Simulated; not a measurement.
System: Cd, space group Fm-3m (No. 225) (one of a set of cubic test structures, which need not be the stable phase).

Calculation (development build): equation of state of a cubic crystal from periodic Kohn-Sham density functional theory without spin, third-order Birch-Murnaghan fit to the free energies; pressure corrected for the finite basis. Level: r2SCAN.

- structure type: fcc
- atoms in cell: 1
- space group number: 225
- lattice centring: face-centred primitive
- k mesh: 13×13×13
- occupation method: Fermi–Dirac
- occupation width: 0.1 eV
- wave cutoff: 500 eV
- datasets: soft-1 PAW
- density tolerance: 1e−07 eV
- bands: 14
- density cutoff ratio: 4
- search for lower states: default

Predict the energy above the lowest point and pressure against volume. The volume takes the values 21.02, 21.71, 22.39, 23.08, 23.77 Å³/atom.

A third-order Birch–Murnaghan fit gives V0 = 21.72 Å³/atom, B0 = 52.9 GPa and B′ = 6.0. The energy above the lowest point is 4.0 meV/atom at volume 21.02 Å³/atom and 25.8 meV/atom at 23.77 Å³/atom; the lowest computed point is at volume 21.71 Å³/atom (0.0 meV/atom), and no other minimum shows. The pressure falls from 1.894 GPa at volume 21.02 Å³/atom to −3.645 GPa at 23.77 Å³/atom, and changes sign near 21.72 Å³/atom.

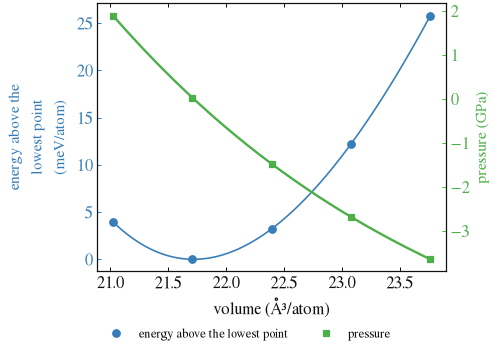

Note: cubic model structure, not the ambient form.
